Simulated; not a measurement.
# Molecular dynamics of Na (part 2 of 2)

The same run, continued: Na (P1, 16 atoms in the cell); DFT PBE-D3(BJ), scalar-relativistic, plane waves, PAW, no spin polarisation; cutoff 420 eV, 1×1×1 k-mesh, Fermi–Dirac smearing of 0.1 eV. The structure was built on a prototype by a generator; it need not be a known phase. It belongs to a series of runs on one base structure; here: dynamics from the last frame of the run before.

Geometry of the input (Å; fractional positions):
```
8.7331  0.0000  0.0000
0.0000  8.7331  0.0000
0.0000  0.0000  8.7331
Na 0.0034  0.0943  0.0205
Na 0.4442  0.0258  -0.0194
Na -0.0869  0.4689  -0.0118
Na -0.0263  -0.0023  0.5342
Na 0.3288  0.3420  0.2096
Na 0.5145  0.5094  -0.0912
Na 0.4205  0.0661  0.5002
Na 0.7300  0.1524  0.2900
Na -0.0834  0.3535  0.3442
Na 0.2544  0.8023  0.3170
Na 0.2752  0.3224  0.6907
Na 0.5162  0.5466  0.5600
Na 0.6761  0.7059  0.3217
Na 0.7782  0.3030  0.6944
Na 0.1916  0.7602  0.7953
Na 0.6868  0.8436  0.7661
```

## What the program printed, continued
```
md step    86: t =   172.00 fs  T =   642.8 K (target 560.4 K)  F+E_penalty+E_count = -23781.48257208 eV  E_kin = 1.329438 eV  (5 SCF iters)
md step    87: t =   174.00 fs  T =   596.4 K (target 558.5 K)  F+E_penalty+E_count = -23781.48907640 eV  E_kin = 1.233525 eV  (5 SCF iters)
md step    88: t =   176.00 fs  T =   504.9 K (target 556.7 K)  F+E_penalty+E_count = -23781.49429489 eV  E_kin = 1.044310 eV  (5 SCF iters)
md step    89: t =   178.00 fs  T =   563.5 K (target 554.8 K)  F+E_penalty+E_count = -23781.49983936 eV  E_kin = 1.165466 eV  (5 SCF iters)
md step    90: t =   180.00 fs  T =   576.6 K (target 552.9 K)  F+E_penalty+E_count = -23781.50746909 eV  E_kin = 1.192498 eV  (6 SCF iters)
md step    91: t =   182.00 fs  T =   561.0 K (target 551.1 K)  F+E_penalty+E_count = -23781.51735041 eV  E_kin = 1.160194 eV  (5 SCF iters)
md step    92: t =   184.00 fs  T =   527.5 K (target 549.2 K)  F+E_penalty+E_count = -23781.52765872 eV  E_kin = 1.091037 eV  (5 SCF iters)
md step    93: t =   186.00 fs  T =   484.5 K (target 547.3 K)  F+E_penalty+E_count = -23781.53818254 eV  E_kin = 1.001957 eV  (5 SCF iters)
md step    94: t =   188.00 fs  T =   481.6 K (target 545.5 K)  F+E_penalty+E_count = -23781.55003266 eV  E_kin = 0.996023 eV  (5 SCF iters)
md step    95: t =   190.00 fs  T =   486.2 K (target 543.6 K)  F+E_penalty+E_count = -23781.56171989 eV  E_kin = 1.005481 eV  (5 SCF iters)
md step    96: t =   192.00 fs  T =   521.1 K (target 541.7 K)  F+E_penalty+E_count = -23781.57373485 eV  E_kin = 1.077780 eV  (5 SCF iters)
md step    97: t =   194.00 fs  T =   543.4 K (target 539.9 K)  F+E_penalty+E_count = -23781.58479589 eV  E_kin = 1.123769 eV  (5 SCF iters)
md step    98: t =   196.00 fs  T =   528.4 K (target 538.0 K)  F+E_penalty+E_count = -23781.59429638 eV  E_kin = 1.092831 eV  (4 SCF iters)
md step    99: t =   198.00 fs  T =   513.5 K (target 536.1 K)  F+E_penalty+E_count = -23781.60623336 eV  E_kin = 1.062012 eV  (5 SCF iters)
md step   100: t =   200.00 fs  T =   520.7 K (target 534.3 K)  F+E_penalty+E_count = -23781.61876079 eV  E_kin = 1.076874 eV  (6 SCF iters)
md step   101: t =   202.00 fs  T =   576.2 K (target 532.4 K)  F+E_penalty+E_count = -23781.62773790 eV  E_kin = 1.191740 eV  (5 SCF iters)
md step   102: t =   204.00 fs  T =   556.8 K (target 530.5 K)  F+E_penalty+E_count = -23781.63142581 eV  E_kin = 1.151521 eV  (5 SCF iters)
md step   103: t =   206.00 fs  T =   557.8 K (target 528.7 K)  F+E_penalty+E_count = -23781.63227375 eV  E_kin = 1.153522 eV  (5 SCF iters)
md step   104: t =   208.00 fs  T =   545.8 K (target 526.8 K)  F+E_penalty+E_count = -23781.63497189 eV  E_kin = 1.128888 eV  (5 SCF iters)
md step   105: t =   210.00 fs  T =   522.0 K (target 524.9 K)  F+E_penalty+E_count = -23781.63744237 eV  E_kin = 1.079547 eV  (5 SCF iters)
md step   106: t =   212.00 fs  T =   567.0 K (target 523.1 K)  F+E_penalty+E_count = -23781.63944176 eV  E_kin = 1.172687 eV  (4 SCF iters)
md step   107: t =   214.00 fs  T =   575.5 K (target 521.2 K)  F+E_penalty+E_count = -23781.64312454 eV  E_kin = 1.190217 eV  (5 SCF iters)
md step   108: t =   216.00 fs  T =   544.8 K (target 519.3 K)  F+E_penalty+E_count = -23781.64787429 eV  E_kin = 1.126782 eV  (5 SCF iters)
md step   109: t =   218.00 fs  T =   515.5 K (target 517.5 K)  F+E_penalty+E_count = -23781.65459665 eV  E_kin = 1.066090 eV  (5 SCF iters)
md step   110: t =   220.00 fs  T =   519.1 K (target 515.6 K)  F+E_penalty+E_count = -23781.66120223 eV  E_kin = 1.073575 eV  (6 SCF iters)
md step   111: t =   222.00 fs  T =   561.6 K (target 513.7 K)  F+E_penalty+E_count = -23781.66802472 eV  E_kin = 1.161541 eV  (5 SCF iters)
md step   112: t =   224.00 fs  T =   527.5 K (target 511.9 K)  F+E_penalty+E_count = -23781.67465841 eV  E_kin = 1.091028 eV  (5 SCF iters)
md step   113: t =   226.00 fs  T =   514.6 K (target 510.0 K)  F+E_penalty+E_count = -23781.68124578 eV  E_kin = 1.064216 eV  (4 SCF iters)
md step   114: t =   228.00 fs  T =   540.9 K (target 508.1 K)  F+E_penalty+E_count = -23781.68793317 eV  E_kin = 1.118754 eV  (5 SCF iters)
md step   115: t =   230.00 fs  T =   536.4 K (target 506.3 K)  F+E_penalty+E_count = -23781.69084074 eV  E_kin = 1.109331 eV  (5 SCF iters)
md step   116: t =   232.00 fs  T =   555.1 K (target 504.4 K)  F+E_penalty+E_count = -23781.68953187 eV  E_kin = 1.147987 eV  (5 SCF iters)
md step   117: t =   234.00 fs  T =   521.4 K (target 502.5 K)  F+E_penalty+E_count = -23781.68382401 eV  E_kin = 1.078259 eV  (5 SCF iters)
md step   118: t =   236.00 fs  T =   541.5 K (target 500.7 K)  F+E_penalty+E_count = -23781.67731139 eV  E_kin = 1.119862 eV  (5 SCF iters)
md step   119: t =   2
SCF 300 converged in 4 iterations: F = -23782.518811 eV  dr2 = 9.21e-9
md step   299: t =   598.00 fs  T =   318.3 K (target 300.0 K)  F+E_penalty+E_count = -23782.51881068 eV  E_kin = 0.658374 eV  (4 SCF iters)
iter 1 solved again at ethr=3.35e-7 eV; its pass at ethr=3.10e-3 eV (dr2=4.82e-4 eV) is discarded
SCF iter   1: F=—  HF=-23782.519181 eV  |F-HF|=—  |Δ(HF+E_count)|=         —  Δρ=8.29e-5  dr2=3.65e-4  ethr=3.35e-7  ⟨swp⟩=3.0  Hψ=473  notcnv=0
preconditioner: auto → Resta (q_TF=auto, 2.114 Å⁻¹)  ε∞=5.4  [insulator: Δε(μ)=1.620 eV  Ē_g=2.740 eV  σ=0.100 eV  W_gap=0.78  n_scr=92 (ndim 8)  ℏωp=5.8 eV  f_vac=0.000  D(μ)=16.70/eV (n_scr^D=92)  ε∞_Penn≈5.4]
SCF iter   2: F=—  HF=-23782.519146 eV  |F-HF|=—  |Δ(HF+E_count)|=   3.51e-5  Δρ=4.61e-5  dr2=8.16e-5  ethr=2.54e-7  ⟨swp⟩=1.0  Hψ=88  notcnv=0
SCF iter   3: F=—  HF=-23782.519134 eV  |F-HF|=—  |Δ(HF+E_count)|=   1.27e-5  Δρ=1.39e-5  dr2=4.65e-6  ethr=5.67e-8  ⟨swp⟩=2.0  Hψ=93  notcnv=0
SCF iter   4: F=—  HF=-23782.519107 eV  |F-HF|=—  |Δ(HF+E_count)|=   2.66e-5  Δρ=5.34e-6  dr2=2.44e-7  ethr=3.23e-9  ⟨swp⟩=2.0  Hψ=134  notcnv=0
SCF iter   5: F=—  HF=-23782.519107 eV  |F-HF|=—  |Δ(HF+E_count)|=   3.35e-8  Δρ=1.84e-6  dr2=3.03e-8  ethr=1.69e-10  ⟨swp⟩=2.0  Hψ=166  notcnv=0
SCF iter   6: F=-23782.519107 eV  HF=-23782.519107 eV  |F-HF|=3.09e-10  |Δ(HF+E_count)|=   2.97e-9  Δρ=3.45e-7  dr2=2.35e-9  ethr=1.11e-11  ⟨swp⟩=4.0  Hψ=250  notcnv=0
SCF 301 converged in 6 iterations: F = -23782.519107 eV  dr2 = 2.35e-9
md step   300: t =   600.00 fs  T =   303.2 K (target 300.0 K)  F+E_penalty+E_count = -23782.51910697 eV  E_kin = 0.627098 eV  (6 SCF iters)
```

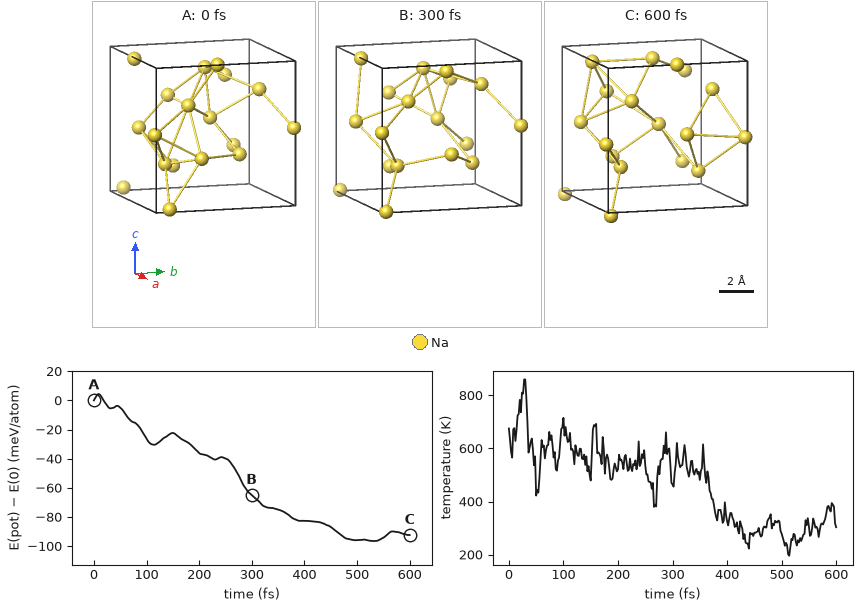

Figure 1. Frames of the molecular dynamics (ball-and-stick, simulation cell, seen slightly off an axis) above the curves, on which the letters mark them. The trajectory kept here has 301 frames over 600 fs. The temperature starts at 675 K, ranges from 196 to 860 K and averages 357 K over the second half. The potential energy ends 92.4 meV/atom below its first value. With the common drift removed, the root-mean-square displacement is 0.96 Å, and Na9 has moved furthest (2.47 Å).

```
SCF converged after 6 iterations
Free energy (F): -23782.519107 eV
Harris-Foulkes:  -23782.519107 eV  (|F-HF|=3.09e-10)
Internal energy: -23781.954225 eV  (E = F + TS)
E sigma→0 (E₀):  -23782.236666 eV
Entropy (-TS):   -0.564882 eV (-35.305 meV/atom)
Fermi energy:    1.837655 eV
--- Per-component energies (eV) ---
  E_band       = -3937.970911
  E_kinetic    = 1921.363909
  E_local      = -23894.084284  (includes V_loc(G=0)·N_el)
  E_nonlocal   = 1840.980780
  E_hartree    = 8808.810382
  E_xc         = -611.199214
  E_vxc        = -785.245294  (∫ρ·V_xc dr)
  E_paw        = -4210.509957  (= ΣΔE_a)
  E_vpaw       = -638.605863  (= ΣTr[D̂ρ^β])
  E_aug_tail   = -0.000491  (compensation charges beyond the density's cutoff)
  E_ewald      = -7635.118140
  E_disp       = -2.197210  (pairwise vdW)
  E_smearing   = -0.564882  (= −TS)
  E_closure    = -0.000000  (closes the sum)
  Σ components = -23782.519107   (vs F -23782.519107, Δ=0.00e0)
--- Forces (eV/Å), atoms counted from 1 ---
  atom   1  Na     0.16006559     0.18559440     0.25227342
  atom   2  Na     0.05186702     0.00515881     0.14182132
  atom   3  Na    -0.12389580     0.03098871    -0.06211919
  atom   4  Na     0.03212101     0.03979018     0.01900291
  atom   5  Na    -0.01526157    -0.06399497    -0.01302034
  atom   6  Na    -0.11652349     0.10398633     0.02614710
  atom   7  Na     0.27417935    -0.14091721    -0.23234982
  atom   8  Na     0.09812494     0.12231844     0.07320861
  atom   9  Na     0.06231746    -0.10674116     0.01402954
  atom  10  Na    -0.06421951    -0.01092661     0.13869145
  atom  11  Na    -0.17836662     0.25856509     0.12045944
  atom  12  Na     0.03266046     0.02057752     0.04377259
  atom  13  Na    -0.02469793     0.12523714     0.02806697
  atom  14  Na     0.10369806    -0.01004937    -0.08596366
  atom  15  Na    -0.11076847    -0.24791368    -0.29601553
  atom  16  Na    -0.18131122    -0.31166929    -0.16800906
  max |Σ_I F_I| component: 1.07e-5 eV/Å
--- MD trajectory: 300 steps, t = 0.0 → 600.0 fs ---
  final state: T = 303.2 K   F+E_penalty+E_count = -23782.51910697 eV   E_kin = 0.627098 eV
```

## Trajectory as extended XYZ (Å, eV, eV/Å), 6 of the 301 frames kept, from step=0 to step=300
```
16
Lattice="8.7331 0.0000 0.0000 0.0000 8.7331 0.0000 0.0000 0.0000 8.7331" Properties=species:S:1:pos:R:3:forces:R:3 step=0 time_fs=0.0 energy=-23781.04090 temperature=675.0
Na    0.0293    0.8237    0.1794    0.0850  -0.1708  -0.0908
Na    3.8797    0.2251   -0.1694    0.0192   0.1095   0.0953
Na   -0.7588    4.0947   -0.1033    0.1362   0.2920   0.0423
Na   -0.2296   -0.0200    4.6653    0.1548  -0.0100   0.0410
Na    2.8715    2.9871    1.8306   -0.0818   0.0375   0.1193
Na    4.4935    4.4483   -0.7968    0.0305   0.0756   0.4805
Na    3.6722    0.5769    4.3681    0.2241  -0.1391   0.0974
Na    6.3750    1.3305    2.5323   -0.9587  -0.6713  -0.3699
Na   -0.7282    3.0871    3.0061    0.8691   0.8928   0.3142
Na    2.2218    7.0069    2.7687   -0.1006  -0.2495  -0.2159
Na    2.4034    2.8154    6.0319   -0.5152  -0.0682   0.1998
Na    4.5082    4.7738    4.8906   -0.1812  -0.0366  -0.1699
Na    5.9045    6.1646    2.8098    0.2347   0.2787  -0.4368
Na    6.7957    2.6464    6.0639   -0.1264  -0.2448   0.0200
Na    1.6736    6.6387    6.9458    0.0482  -0.0606  -0.0762
Na    5.9979    7.3671    6.6905    0.1620  -0.0353  -0.0501
16
Lattice="8.7331 0.0000 0.0000 0.0000 8.7331 0.0000 0.0000 0.0000 8.7331" Properties=species:S:1:pos:R:3:forces:R:3 step=60 time_fs=120.0 energy=-23781.51474 temperature=540.4
Na    0.4755    0.8829   -0.3469   -0.1542  -0.1863   0.0432
Na    3.8944    0.2093   -0.0682   -0.0409  -0.0992  -0.0868
Na   -0.6185    4.1445   -0.0190    0.0135   0.1419  -0.0021
Na   -0.3366    0.2268    4.6459    0.0685  -0.2586   0.0996
Na    2.7283    2.8961    1.3041   -0.0454   0.1934   0.1689
Na    4.5809    4.5602   -1.0076   -0.0240  -0.2326   0.3761
Na    3.6044    0.6253    5.3304   -0.0082  -0.1403  -0.1371
Na    5.5252    1.1138    2.5607    0.1959   0.1310   0.0225
Na   -0.1410    3.0955    3.1522   -0.0160   0.1641  -0.0111
Na    1.7791    7.1087    2.6264    0.0914  -0.0887  -0.1001
Na    1.6210    3.0687    6.1157   -0.1085  -0.0622   0.1204
Na    3.9678    4.6969    4.6253    0.0846  -0.1189  -0.3480
Na    5.7580    6.1353    2.3407    0.0949   0.0672  -0.1217
Na    6.5115    2.4912    5.9865   -0.0153  -0.0061   0.0805
Na    2.2018    6.3711    6.6378   -0.3602   0.3326   0.1078
Na    6.3800    7.1016    7.6479    0.2237   0.1627  -0.2122
16
Lattice="8.7331 0.0000 0.0000 0.0000 8.7331 0.0000 0.0000 0.0000 8.7331" Properties=species:S:1:pos:R:3:forces:R:3 step=120 time_fs=240.0 energy=-23781.66607 temperature=533.6
Na   -0.0184    0.4187   -0.0669    0.0618   0.3389   0.2296
Na    3.9001    0.2887    0.1848    0.0143  -0.0915  -0.1758
Na   -0.7122    4.3973   -0.4640    0.1725  -0.0174   0.3157
Na   -0.5210    0.2316    4.6443    0.0381   0.0687  -0.0333
Na    2.6511    2.8426    1.9214    0.0718  -0.0425   0.0132
Na    4.3680    4.2806   -0.9934   -0.2248   0.1715   0.3950
Na    4.1646    0.0704    5.1633   -0.1054   0.0098  -0.0292
Na    5.9153    1.7081    2.6959    0.0250   0.1506  -0.1519
Na    0.0148    3.9828    2.9991   -0.3306   0.1526   0.1421
Na    1.6300    7.2989    2.8936    0.1407  -0.0731  -0.2048
Na    1.5749    2.9530    5.7194    0.0583  -0.1705   0.2036
Na    3.9152    5.1781    4.6433    0.0519  -0.0470  -0.1159
Na    5.8295    6.4443    2.1276    0.1151   0.0704  -0.0610
Na    6.4369    2.6544    6.2794    0.0610  -0.2768  -0.2828
Na    1.3000    6.7330    6.8425    0.3789  -0.0841  -0.1375
Na    6.8600    7.2428    7.0784   -0.5285  -0.1597  -0.1071
16
Lattice="8.7331 0.0000 0.0000 0.0000 8.7331 0.0000 0.0000 0.0000 8.7331" Properties=species:S:1:pos:R:3:forces:R:3 step=180 time_fs=360.0 energy=-23782.26108 temperature=494.4
Na   -0.0506    0.7034   -0.1068   -0.0898  -0.1306   0.0627
Na    4.0337    0.6165   -0.1206    0.0515  -0.2277  -0.1978
Na   -0.6127    4.3290    0.0011    0.0397   0.0277   0.0601
Na   -0.3522    0.2952    4.5333    0.0290  -0.0730   0.0467
Na    2.6448    2.6742    1.7620   -0.2581   0.0890   0.3046
Na    3.8006    4.8425   -0.5654    0.0934  -0.0761   0.1645
Na    4.1969    0.0140    5.0310   -0.1166   0.0628  -0.1070
Na    6.1339    1.6900    2.3614    0.0119   0.1947  -0.0216
Na    0.1944    4.9197    3.7017   -0.1471  -0.1922   0.1281
Na    2.0008    7.4847    2.5502    0.0491   0.0596  -0.2689
Na    1.6992    2.5270    6.3814    0.0830   0.0836  -0.0654
Na    3.5698    5.2734    4.5594    0.2067  -0.2528  -0.0082
Na    6.1518    6.7500    2.6478   -0.0241   0.0419  -0.1814
Na    6.2065    2.6171    5.8937    0.0126   0.1694   0.1635
Na    1.4956    6.7224    6.6861   -0.1084   0.1579   0.0313
Na    6.2065    6.8468    7.0674    0.1673   0.0657  -0.1113
16
Lattice="8.7331 0.0000 0.0000 0.0000 8.7331 0.0000 0.0000 0.0000 8.7331" Properties=species:S:1:pos:R:3:forces:R:3 step=240 time_fs=480.0 energy=-23782.55820 temperature=352.0
Na   -0.4133    0.4005   -0.1342    0.0364   0.0303   0.0271
Na    4.1740    0.8689   -0.1332   -0.1092  -0.1860  -0.1232
Na   -0.3292    4.3964    0.3116    0.0279   0.0195  -0.0397
Na   -0.5036    0.1594    4.4460    0.1033  -0.0083   0.0833
Na    2.4633    2.7226    2.4339   -0.2011  -0.0989   0.0039
Na    3.7878    4.5529   -0.1919    0.0829   0.0070   0.1429
Na    3.7379    0.1730    4.7242    0.1239   0.0034   0.0303
Na    6.0741    1.7557    2.3551    0.0162   0.2327   0.0627
Na    0.1569    5.2945    4.3878   -0.1865  -0.1250  -0.0377
Na    2.1821    7.4171    2.0542   -0.0785  -0.0907  -0.0941
Na    1.6565    2.5593    6.2771   -0.0034   0.0207   0.0840
Na    3.5184    5.1633    4.5228    0.2734  -0.0587  -0.0072
Na    6.1992    6.5225    2.3115   -0.0975   0.1095  -0.0489
Na    5.8877    2.9378    6.2782    0.1491  -0.0541  -0.0734
Na    1.9543    6.7625    6.9425   -0.1457   0.2107   0.0788
Na    6.0893    6.8287    6.9586    0.0088  -0.0121  -0.0887
16
Lattice="8.7331 0.0000 0.0000 0.0000 8.7331 0.0000 0.0000 0.0000 8.7331" Properties=species:S:1:pos:R:3:forces:R:3 step=300 time_fs=600.0 energy=-23782.51911 temperature=303.2
Na   -0.4564    0.4099   -0.1100    0.1601   0.1856   0.2523
Na    3.9854    0.6518   -0.1918    0.0519   0.0052   0.1418
Na    0.0275    4.3997    0.1652   -0.1239   0.0310  -0.0621
Na   -0.2774    0.0453    4.2539    0.0321   0.0398   0.0190
Na    2.0199    2.5803    2.4363   -0.0153  -0.0640  -0.0130
Na    4.3808    4.3064   -0.1046   -0.1165   0.1040   0.0261
Na    3.4864    0.1072    4.8568    0.2742  -0.1409  -0.2324
Na    5.7912    1.8441    2.3937    0.0981   0.1223   0.0732
Na   -0.3106    5.1383    4.6017    0.0623  -0.1067   0.0140
Na    2.2669    6.8884    1.9781   -0.0642  -0.0109   0.1387
Na    1.8704    2.2626    6.3610   -0.1784   0.2586   0.1205
Na    3.9816    4.8313    4.5750    0.0327   0.0206   0.0438
Na    6.2427    6.5621    2.0026   -0.0247   0.1252   0.0281
Na    6.1612    2.4118    6.3986    0.1037  -0.0100  -0.0860
Na    2.0166    7.1235    7.4051   -0.1108  -0.2479  -0.2960
Na    6.3667    7.4085    6.9100   -0.1813  -0.3117  -0.1680
```

## Key numbers

- outcome: finished
- mean temperature over the second half: 357 K
- trajectory: 300 steps, 600 fs
- ensemble: nvt_langevin
- temperature in the input: 720.0 K
- time step: 2 fs
- space group of the start (tolerance 0.01 Å): P1 (1)
- electrons treated: 144
- potential energy (free energy of the electrons) (last step): −23782.5191 eV
- Fermi energy (last step): 1.838 eV
- largest force (length of the vector) (last step): 0.402 eV/Å
- hardware: 1 thread of Arm Neoverse V2, 128 GiB of memory available, shared host
- wall time: 14 min
- peak memory: 0.6 GiB

The k-point mesh may be coarse for a cell of this size, so the results may not be converged. The thermostat's set value was ramped during the run, so the run isn't at equilibrium.
